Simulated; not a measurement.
Given this structure, the input geometry of an electronic-structure calculation (not necessarily at equilibrium); the starting structure was generated, so it need not be a known form of this composition, written in its standard cell:

```
CELL_PARAMETERS angstrom
3.66865 0.00000 0.00000
0.00000 3.66865 0.00000
0.00000 0.00000 3.66865
ATOMIC_POSITIONS crystal
Sr 0.00000 0.00000 0.00000
```

What does the kinematic electron diffraction pattern along [001] look like at 200 kV (B = 1 Å²)?

The spots form a square net with both shortest vectors at d = 3.67 Å, 90.0° apart. They are 1 0 0 and 0 1 0. The pattern has symmetry 4mm. No reflection of this zone is absent.

Strongest reflections with d > 1.13 Å, one of each family (|F|² from tabulated Gaussian fits of the electron scattering factors, times a small damping for the curvature of the Ewald sphere):

| hkl | d (Å) | I (strongest = 100) |
| --- | --- | --- |
| 1 0 0 | 3.669 | 100 |
| 1 1 0 | 2.594 | 52 |
| 2 0 0 | 1.834 | 25 |
| 2 1 0 | 1.641 | 19 |
| 2 2 0 | 1.297 | 10 |
| 3 0 0 | 1.223 | 8 |

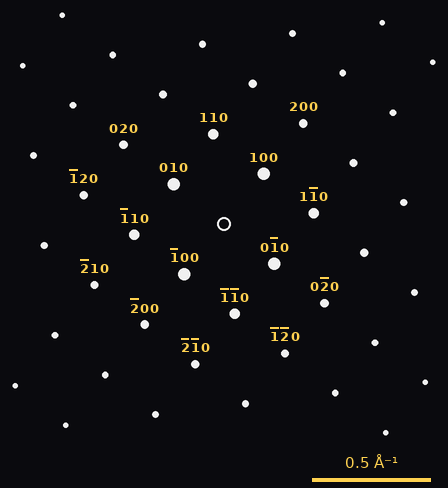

Calculated pattern, seen from the source side with [001] pointing towards the source.

Cost: the calculation behind this needed 2.1 s of wall time on 2 threads of Arm Neoverse V1. Launch command: `dft run input.yaml --threads 2 --pin off --max-ram 5120MiB --backend cpu --events-out ev --progress --plain --runs-dir out`. The host was shared, and the program was a development build.
